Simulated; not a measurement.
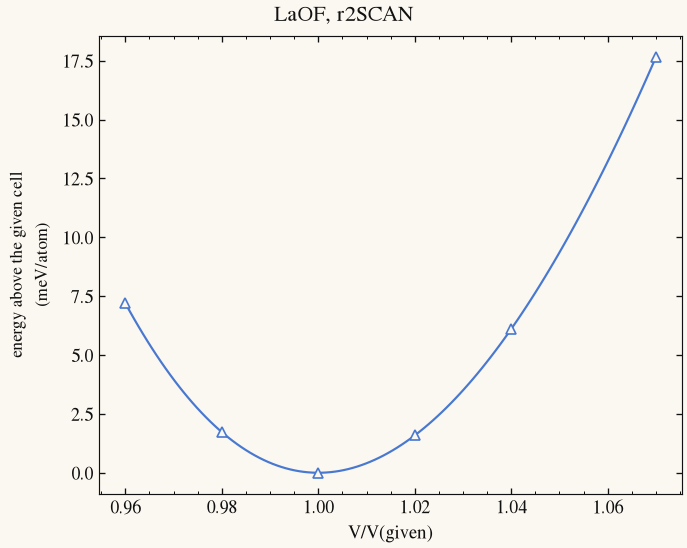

The figure shows the energy above the given cell against V/V(given) for LaOF, space group P4/nmm (No. 129) (cell built by us, not taken from a database).

Structure:
```yaml
crystal:
  lattice:
    - [3.98162, 0.00000, 0.00000]
    - [0.00000, 3.98162, 0.00000]
    - [0.00000, 0.00000, 6.02488]
  atoms:
    - { symbol: La, position: [0.50000, 0.00000, 0.20793] }
    - { symbol: La, position: [0.00000, 0.50000, 0.79207] }
    - { symbol: O, position: [0.00000, 0.00000, 0.00000] }
    - { symbol: O, position: [0.50000, 0.50000, 0.00000] }
    - { symbol: F, position: [0.50000, 0.00000, 0.61457] }
    - { symbol: F, position: [0.00000, 0.50000, 0.38543] }
```

How it was computed, with an electronic-structure code: plane-wave density functional theory, PAW datasets, Gaussian smearing 0.05 eV: equation of state, the given cell scaled in volume with shape and atoms relaxed at each volume; third-order Birch-Murnaghan fit. Level: r2SCAN, no spin polarisation.

PAW set soft_2; wave cutoff 500 eV; k mesh 6×6×4; symmetry use detected.

V(given) is 15.92 Å³/atom.

This calculation gives: equilibrium volume 15.92 Å³/atom and bulk modulus 83.3 GPa.

Now the level changes from r2SCAN to HSE06, each curve being scaled from that level's own relaxed cell. The second calculation uses wave cutoff 420.0 eV and k mesh 4×4×4. How do these quantities change?

The equilibrium volume rises from 15.92 to 16.07 Å³/atom (+0.9 %) and the bulk modulus falls from 83.3 to 76.6 GPa (−8.0 %).

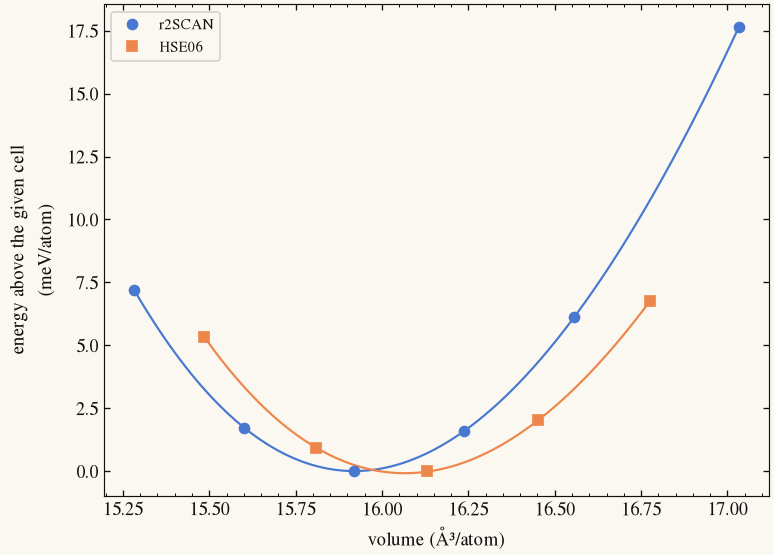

The two results together.

For HSE06, limits of the calculation: stress loosely converged.

V0 and the bulk modulus come from third-order Birch–Murnaghan fits.

Wall times with 6 atoms in the input, where recorded: r2SCAN single point, 25 s; r2SCAN fixed-volume relaxation (5 runs), 28 to 35 s each; HSE06 fixed-volume relaxation (4 runs), 3 to 3.7 min each; HSE06 single point, 4.8 min. They ran on 4 threads of AMD EPYC 7R43 (Zen 3) or Arm Neoverse V1. Launch command: `dft run input.yaml --threads 4 --pin off --max-ram 8192MiB --backend cpu --events-out ev --progress --plain --runs-dir out`. This isn't a like-for-like benchmark. The hosts were shared, and the program was a development build.
